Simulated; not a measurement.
Read the following structure.

```cif
data_structure
_symmetry_space_group_name_H-M 'P 1'
_symmetry_Int_Tables_number 1
_cell_length_a 6.2396
_cell_length_b 6.2396
_cell_length_c 6.2396
_cell_angle_alpha 90.000
_cell_angle_beta 90.000
_cell_angle_gamma 90.000
_cell_volume 242.92
loop_
_atom_site_label
_atom_site_type_symbol
_atom_site_fract_x
_atom_site_fract_y
_atom_site_fract_z
_atom_site_occupancy
Tm1 Tm 0.50000 0.00000 0.00000 1
Sb1 Sb 0.00000 0.00000 0.00000 1
Tm2 Tm 0.50000 0.50000 0.50000 1
Sb2 Sb 0.00000 0.50000 0.50000 1
Tm3 Tm 0.00000 0.00000 0.50000 1
Sb3 Sb 0.50000 0.00000 0.50000 1
Tm4 Tm 0.00000 0.50000 0.00000 1
Sb4 Sb 0.50000 0.50000 0.00000 1
```

### Say what kind of structure these coordinates give.

The material is TmSb. The atoms follow space group Fm-3m (No. 225); the Bravais lattice is face-centred cubic. Structure type: rock salt (NaCl type). The cell comprises 4 formula units: 4 Tm, 4 Sb. Tm is surrounded by six Sb in an octahedral arrangement at 3.12 Å. About every Sb there are six Tm in an octahedral arrangement at 3.12 Å. The bonds build a three-dimensional framework.

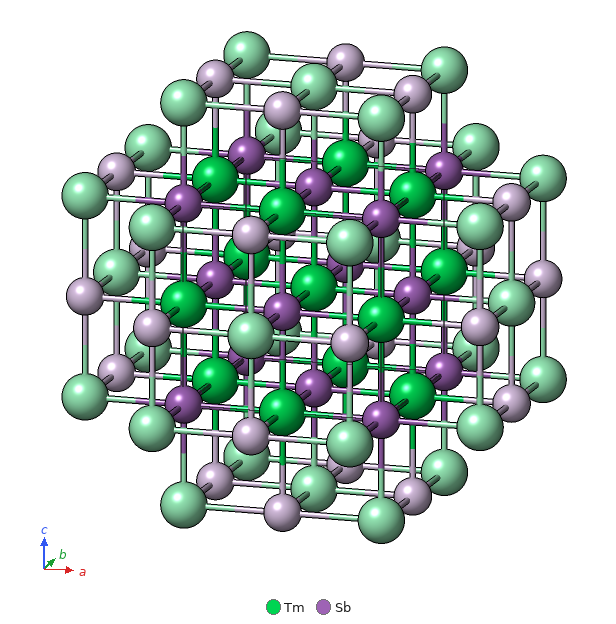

The figure gives a ball-and-stick picture of the atoms, viewed slightly off an axis. Thin lines show the conventional unit cell, with boundary atoms drawn in all their periodic places. Neighbours across the faces are drawn wherever a bond reaches them, in fainter colours.

The structure comes from a structure type known for this compound. Earlier steps of the study, as a rule a relaxation of our own, may have changed the cell and positions, so they can lie some per cent off the listed ones. The program was used for an electronic-structure calculation on it.

Time and hardware: the PBE single point behind this (2 atoms in its input) took 2.7 s of wall time on 4 threads of Intel Xeon Platinum 8488C (Sapphire Rapids), with a peak memory of 0.42 GiB. Launch command: `dft run input.yaml --threads 4 --pin off --max-ram 7168MiB --backend cpu --events-out ev --progress --plain --runs-dir out`. The host was shared, so the time is rough. The program was a development build.
